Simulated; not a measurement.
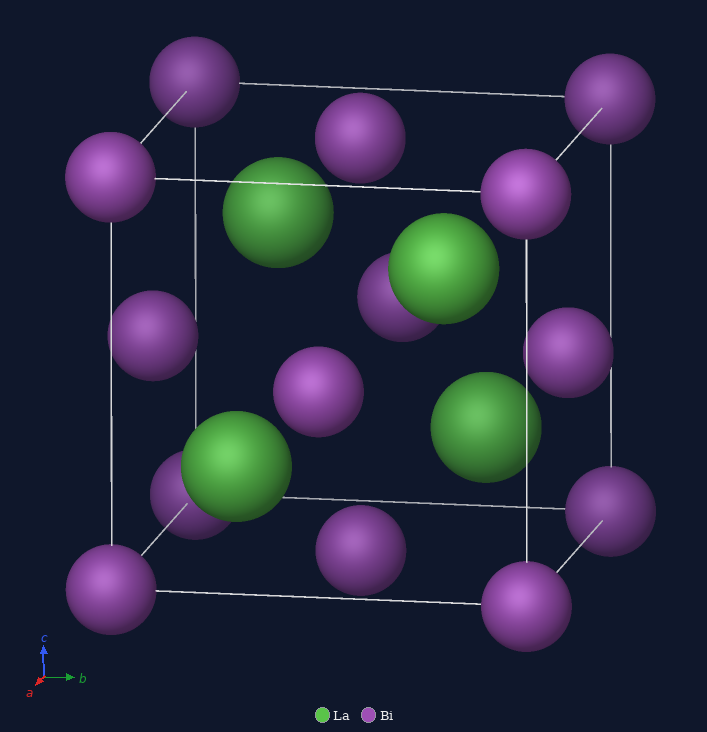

Structure drawing (spheres-only), viewed slightly off an axis. The drawn cell (a repeat of the simulation cell) is outlined; an atom on or near a face, edge or corner is repeated at each equivalent position.

LaBi, a = 7.415 Å, b = 7.415 Å, c = 7.415 Å, α = 89.58°, β = 89.58°, γ = 89.58°. Strictly the space group is R3m (No. 160, within 0.01 Å). It is a distorted form of a face-centred cubic structure, space group F-43m (No. 216) within 0.25 Å: zinc blende (sphalerite type). The structure was taken from a structure type filled with these elements by a generator (whether the compound takes this form wasn't checked). The cell was then strained or its atoms displaced on purpose. It went into a calculation with the program.

This one geometry was computed with an electronic-structure code (DFT, plane waves, PAW) at three levels of theory: PBE, r2SCAN and HSE06. It was relaxed with r2SCAN and then strained.

Q: How does the band gap change with the level of theory?

A: PBE: a gap of 1.24 eV, direct; r2SCAN: a gap of 1.49 eV, direct; HSE06: a gap of 1.75 eV, indirect, though the smallest direct gap is only 1 meV larger.

Q: Collect the results in a table.

A:
| level | cutoff (eV) | k-mesh of the run's cell | gap (eV) | pressure (GPa) |
| --- | --- | --- | --- | --- |
| PBE | 420 | 6×6×6 | 1.24 | -0.1 |
| r2SCAN | 500 | 6×6×6 | 1.49 | -0.3 |
| HSE06 | 420 | 4×4×4 | 1.75 | -0.5 |

Gaps are taken on the k-mesh, the band path or extra points of each run.

Wall times with 2 atoms in the input: PBE single point, 2 s; r2SCAN single point, 6.7 s; HSE06 single point, 50 s. They ran on 4 threads of Arm Neoverse V1. Launch command: `dft run input.yaml --threads 4 --pin off --max-ram 3686MiB --backend cpu --events-out ev --progress --plain --runs-dir out`. The times give a sense of scale, and aren't a controlled comparison. The hosts were shared, and the program was a development build.
